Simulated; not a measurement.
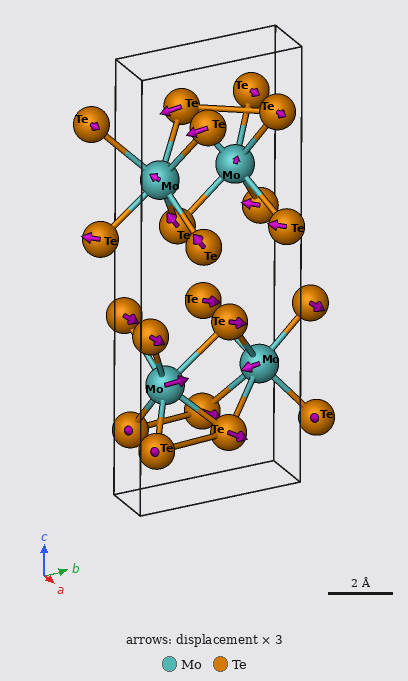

A relaxation of a crystal of Te2Mo (built on the 2H (MoS2) bulk type). The starting structure is drawn; purple arrows show the displacements (the part carried along by the change of the cell is left out), 3 times their true length.

The picture is a ball-and-stick view of the cell of the calculation, seen slightly off an axis.

Case: shaken.

Computed with DFT, PBEsol, plane waves, PAW.

Input
```yaml
crystal:
  lattice:
    - [3.4742765852, -0.0207803014, 0.0282646857]
    - [-3.5102691229, 6.0439243518, 0.0215294964]
    - [0.1132129589, 0.1151515948, 13.9628225547]
  atoms:
    - { symbol: Mo, position: [0.2858340358, 0.2702503621, 0.2441540236] }
    - { symbol: Mo, position: [0.6746842439, 0.1673970791, 0.7426552297] }
    - { symbol: Te, position: [0.6349958434, 0.1207175031, 0.3839864995] }
    - { symbol: Te, position: [0.6372650663, 0.1614030436, 0.1182461373] }
    - { symbol: Te, position: [0.3703223365, 0.3535443043, 0.8822200688] }
    - { symbol: Te, position: [0.3206219368, 0.3377080106, 0.6066845709] }
    - { symbol: Mo, position: [0.3469096427, 0.8499845226, 0.2517785348] }
    - { symbol: Mo, position: [0.6506903001, 0.6429464671, 0.7413548505] }
    - { symbol: Te, position: [0.6311087471, 0.6156347812, 0.3796091941] }
    - { symbol: Te, position: [0.6325371877, 0.6119136881, 0.1260558287] }
    - { symbol: Te, position: [0.2806290958, 0.803555206, 0.8793222914] }
    - { symbol: Te, position: [0.3646196149, 0.8489970198, 0.6161568537] }
kpoints:
  mp_grid: { grid: [6, 6, 2] }
hamiltonian:
  xc: pbesol
scf:
  occupations: { method: fermi_dirac, width: 0.05 }
relax:
  f_tol: 0.01
  cell: {}
  max_steps: 120
output:
  write_density: true
  write_potential: true
  elf: true
  volumetric_format: npy
```

**What happened in the run?**

The largest move relative to the cell is that of Mo1, 0.28 Å roughly along [2 3 0]. By element the largest moves are Mo 0.28 Å, Te 0.25 Å. Cell: a 3.474 → 3.495 Å (+0.6 %), b 6.989 → 6.988 Å (0.0 %), c 13.964 → 14.004 Å (+0.3 %), α 89.6° → 90.0°, β 89.1° → 90.0°, γ 120.5° → 120.0°. Volume +1.4 %. Among the contacts that change: Mo1–Mo7 3.052 → 3.494 Å, Te6–Te9 3.561 → 3.946 Å, Te5–Te11 3.130 → 3.494 Å, Te4–Te10 3.833 → 3.494 Å. Among the angles between lasting bonds that change: Te9–Mo7–Te10 120.0° → 136.3°, Te9–Mo7–Te10 120.5° → 136.3°, Mo1–Te10–Mo7 91.0° → 80.4°. The space group (tolerance 0.01 Å) goes from P1 (No. 1) to P6_3/mmc (No. 194). After 5 accepted moves (6 points after the start) the energy has fallen by 170 meV per atom. The largest force component goes from 3.7 to 0.00042 eV/Å. The pressure goes from 1.31 to 0.00 GPa. The SCF was repeated once at an unchanged geometry on a basis and grid sized afresh for the cell, which shifted the energy by 0.1 meV per atom at most.

Cost: the PBEsol relaxation behind this (12 atoms in its input) needed 67 s on one NVIDIA H100 GPU, with 2 threads of AMD EPYC 7R13 (Zen 3). The host was shared, so the time is rough. The program was a development build.
